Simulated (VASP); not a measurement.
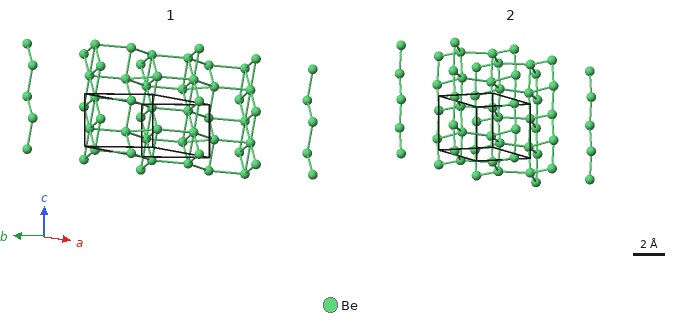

Two geometries of solid Be (a generated structure, set up in Cccm), drawn at one scale. One is the start of a relaxation, the other its converged end. Style: ball-and-stick. Shown: the cell of the calculation, repeated 3 × 2 × 2 with one cell outlined, from a free direction.

Computed with Kohn-Sham DFT of a periodic cell, PBE, VASP PAW PBE potentials, recommended in VASP. (plane-wave cutoff 600 eV; k-point mesh 6 × 6 × 6; occupations gaussian; smearing width 0.1 eV; no spin polarisation)

Q: Which of the two is the end point?

A: Structure 1 is the relaxed one. The run lets cell and atoms move. Over 42 geometry steps the energy falls by 3.686 eV per cell of the calculation. Largest force component: 2.6 eV/Å at the start, 0.0096 eV/Å at the end. Pressure: 23.10 GPa at the start and 0.09 GPa at the end. The largest moves relative to the cell, 0.87 Å, are those of Be atoms. Cell: a = b 3.557 → 4.416 Å (+24.2 %), c 3.662 → 3.569 Å (−2.6 %), γ 122.9° → 149.2°. Volume −8.4 %. Near-neighbour distances that change, for instance: Be–Be 4.265 → 2.133 Å, Be–Be 4.148 → 2.136 Å, Be–Be 1.728 → 3.411 Å, Be–Be 3.401 → 2.346 Å. New near contacts form, among them: Be–Be (4.15 → 2.14 Å), Be–Be (4.27 → 2.13 Å). Near contacts open, among them: Be–Be (1.73 → 3.41 Å). Among the angles between lasting bonds that change: Be–Be–Be 160.1° → 113.4°, Be–Be–Be 88.5° → 72.4°. The space group (tolerance 0.01 Å) goes from Cccm (No. 66) to Fmmm (No. 69).

Cost: the PBE cell relaxation behind this (4 atoms in its input) took 4.3 min of wall time on one MPI rank of Intel Xeon Platinum 8488C (Sapphire Rapids). Command: `mpirun -np 1 vasp_std > vasp.out`. The host was shared with other jobs.
